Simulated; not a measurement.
Cu2Ni3

```yaml
crystal:
  lattice:
    - [2.50847, 0.00000, 0.00000]
    - [-1.25423, 2.17240, 0.00000]
    - [0.00000, 0.00000, 20.72329]
  atoms:
    - { symbol: Cu, position: [0.33333, 0.66667, 0.05145] }
    - { symbol: Cu, position: [0.33333, 0.66667, 0.44855] }
    - { symbol: Cu, position: [0.66667, 0.33333, 0.94855] }
    - { symbol: Cu, position: [0.66667, 0.33333, 0.55145] }
    - { symbol: Ni, position: [0.33333, 0.66667, 0.84755] }
    - { symbol: Ni, position: [0.33333, 0.66667, 0.25000] }
    - { symbol: Ni, position: [0.33333, 0.66667, 0.65245] }
    - { symbol: Ni, position: [0.66667, 0.33333, 0.15245] }
    - { symbol: Ni, position: [0.66667, 0.33333, 0.34755] }
    - { symbol: Ni, position: [0.66667, 0.33333, 0.75000] }
```

Space group P6₃/mmc; a structure generated by program, which may or may not match a known phase; spin-polarised.

Level of theory: DFT PBE, scalar-relativistic, plane waves, PAW.

**What can the converged valence pseudo-density, electron localisation function and spin density tell about the bonding?**

Ni–Ni (2.51 Å): the density is about 0.33 e/Å³ at the midpoint; the ELF is about 0.25 at the midpoint: no localised pair shows between them.
Cu–Cu (2.51 Å): ρ at the midpoint is about 0.31 e/Å³; the ELF is about 0.20 at the midpoint (no shared electron pair shows on this line).
The largest spin moments sit on Ni: −0.5 μB (×4) and −0.7 μB (×2) in one cell of 10 atoms: parallel main moments (a ferromagnetic arrangement) in this solution. The cell of the calculation (10 atoms) carries 3.0 μB of net spin moment.

**Metal or insulator at this level of theory?**

It is metallic or semimetallic at this level of theory: no gap opens.

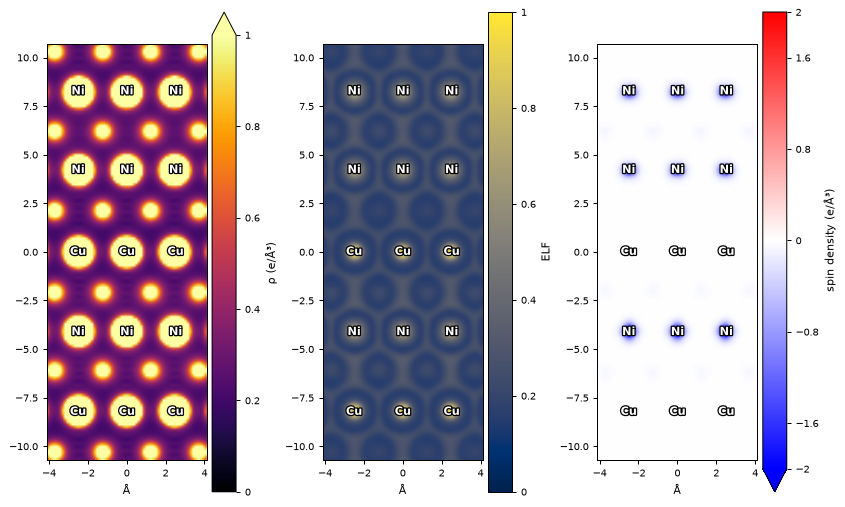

Computed valence pseudo-density, electron localisation function and spin density on the (010) plane of the conventional cell, in this order. Atoms just off the plane (Cu, 0.7 Å away and Ni, 0.7 Å away) can leave unmarked features too.

The density is the valence pseudo-density of a PAW calculation; it isn't the true density close to the nuclei.

The PBE cell relaxation behind this (10 atoms in its input) took 6.3 min of wall time on 4 threads of Intel Xeon at 2.5 GHz (Skylake/Cascade Lake), with a peak memory of 1.7 GiB. The command was `dft run input.yaml --threads 4 --pin off --max-ram 8192MiB --backend cpu --events-out ev --progress --plain --runs-dir out`. The host was shared, so the time is rough. The program was a development build.
